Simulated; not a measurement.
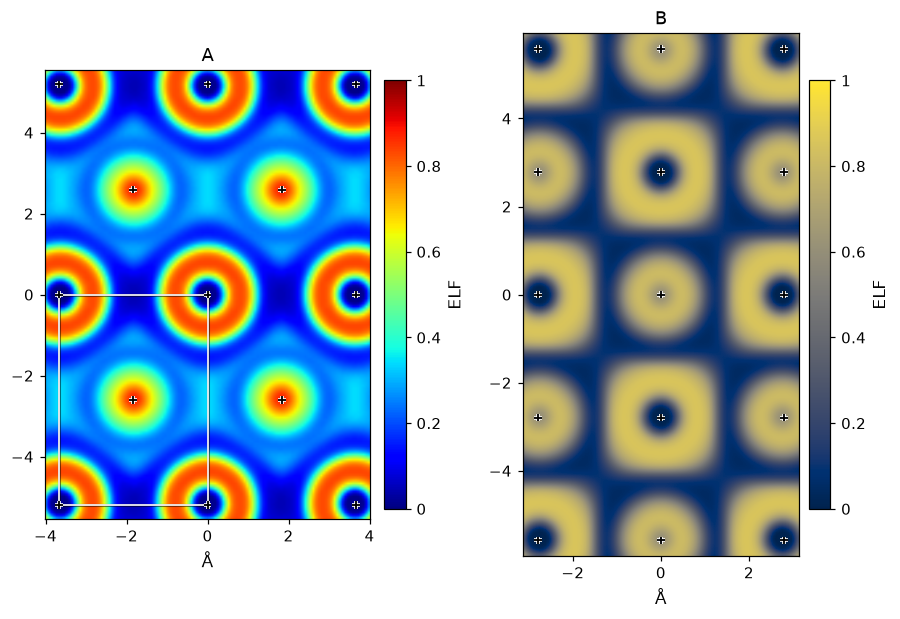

The electron localisation function of 2 systems, each on a plane through atoms (crosses mark nuclei in the plane).

Theory: DFT PBE, scalar-relativistic, plane waves, PAW.

System 1: YbS, the (001) plane of the conventional cell. Space group Fm-3m; a generated structure, not necessarily the stable one; built by placing these elements on a known structure type; computed without spin polarisation; no Hubbard U on the f states and no spin–orbit coupling.

System 2: LaAg, the (110) plane of the conventional cell. Space group Pm-3m; a generated structure, not necessarily the stable one; built by placing these elements on a known structure type; computed pressure about 8 GPa in this cell.

```
La Ag
1.0
     3.67082    0.00000    0.00000
     0.00000    3.67082    0.00000
     0.00000    0.00000    3.67082
La Ag
1 1
Cartesian
  0.0000 0.0000 0.0000
  1.8354 1.8354 1.8354
```

Match each panel to its system.

Panel A is system 2, LaAg: the plane holds La and Ag. La–Ag (3.18 Å): the ELF is about 0.15 at the midpoint; no shared electron pair shows on this line. Panel B is system 1, YbS: the plane holds Yb and S. Yb–S (2.79 Å): the ELF peaks at about 0.85 in the valence shell of S, 0.8 Å from its nucleus, and is about 0.20 at the midpoint; no localised pair shows between them.

Of two timed runs behind this (PBE single point; inputs of 2 atoms), the shorter needed 3.4 s of wall time and the longer 4.7 s, on 2 threads of Arm Neoverse V1 or Arm Neoverse V2. Launch command: `dft run input.yaml --threads 2 --pin off --max-ram 5120MiB --backend cpu --events-out ev --progress --plain --runs-dir out`. The hosts were shared, so the times are rough. The program was a development build.
